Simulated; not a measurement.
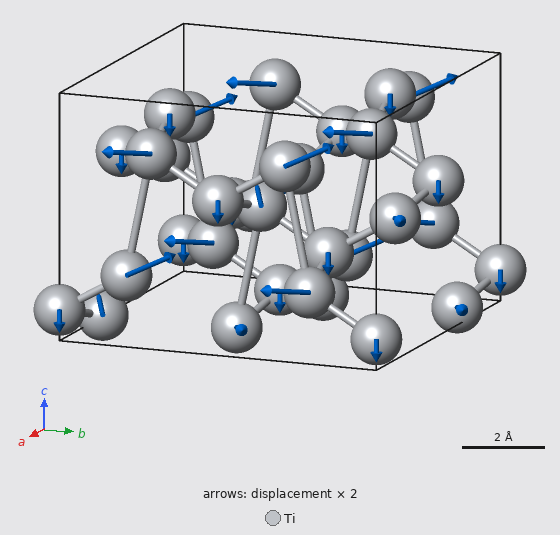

A relaxation of a crystal of Ti (built on the random type) (coarse preliminary run). The starting structure is drawn; blue arrows show the displacements (the part carried along by the change of the cell is left out), magnified 2 times.

A ball-and-stick model of the conventional cell (4 times the calculation's cell), seen slightly off an axis. Lengths and directions refer to the drawn axes.

Case: random cell with space group Fdd2 (No. 43).

Theory: DFT PBE, scalar-relativistic, plane waves, PAW.

Input
```yaml
crystal:
  lattice:
    - [0.0, 4.2035679256, 3.1246759946]
    - [4.0326099748, 0.0, 3.1246759946]
    - [4.0326099748, 4.2035679256, 0.0]
  atoms:
    - { symbol: Ti, position: [0.9227, 0.5, 0.5] }
    - { symbol: Ti, position: [0.5, 0.9227, 0.0773] }
    - { symbol: Ti, position: [0.75, 0.1727, 0.3273] }
    - { symbol: Ti, position: [0.1727, 0.75, 0.75] }
    - { symbol: Ti, position: [0.875, 0.875, 0.125] }
    - { symbol: Ti, position: [0.125, 0.125, 0.375] }
basis:
  ecutwfc: 420
kpoints:
  mp_grid: { grid: [4, 4, 4] }
hamiltonian:
  xc: pbe
scf:
  occupations: { method: gaussian, width: 0.1 }
  lower_state_search: "off"
output:
  forces: true
  stress: true
  eigenvalues: true
relax:
  adjacent_minimum: "off"
  f_tol: 0.04
  max_steps: 70
  cell: { stress_tol: 0.4 }
```

What happened in the run?

Answer. The largest moves relative to the cell, 0.81 Å, are those of Ti1, Ti2, Ti3 and Ti4. Ti2 goes along [−2 1 1]. The drawn cell changes as follows: a 8.065 → 8.503 Å (+5.4 %), b 8.407 → 9.502 Å (+13.0 %), c 6.249 → 5.127 Å (−18.0 %); the volume changes by −2.2 %. Some distances before and after: Ti1–Ti6 4.195 → 2.929 Å, Ti1–Ti2 4.085 → 2.834 Å, Ti1–Ti5 2.050 → 2.790 Å, Ti1–Ti6 (another image) 2.112 → 2.834 Å. New near contacts form: Ti1–Ti2 (4.08 → 2.83 Å), Ti1–Ti6 (4.20 → 2.93 Å), Ti2–Ti6 (4.20 → 2.93 Å), Ti3–Ti4 (4.08 → 2.83 Å). Among the angles between lasting bonds that change: Ti4–Ti3–Ti5 102.6° → 61.1°, Ti4–Ti3–Ti4 156.5° → 122.1°, Ti5–Ti3–Ti6 105.1° → 75.3°. The space group (tolerance 0.01 Å) goes from Fdd2 (No. 43) to Fddd (No. 70). Over 9 accepted moves (12 points after the start) the energy falls by 9.618 eV per cell of the calculation. The largest force component goes from 3.6 to 0.00069 eV/Å. Pressure: 14.46 GPa at the start and 0.05 GPa at the end. The line search rejected the trial step at point 7 of the run, counted from 0. At 2 points the geometry stayed and the basis and grid were re-selected for the new cell (energy shift of 13.2 meV per cell of the calculation at most each time).

Cost: the PBE cell relaxation behind this (6 atoms in its input) took 2 min of wall time on one thread (processor not recorded). The program was a development build.
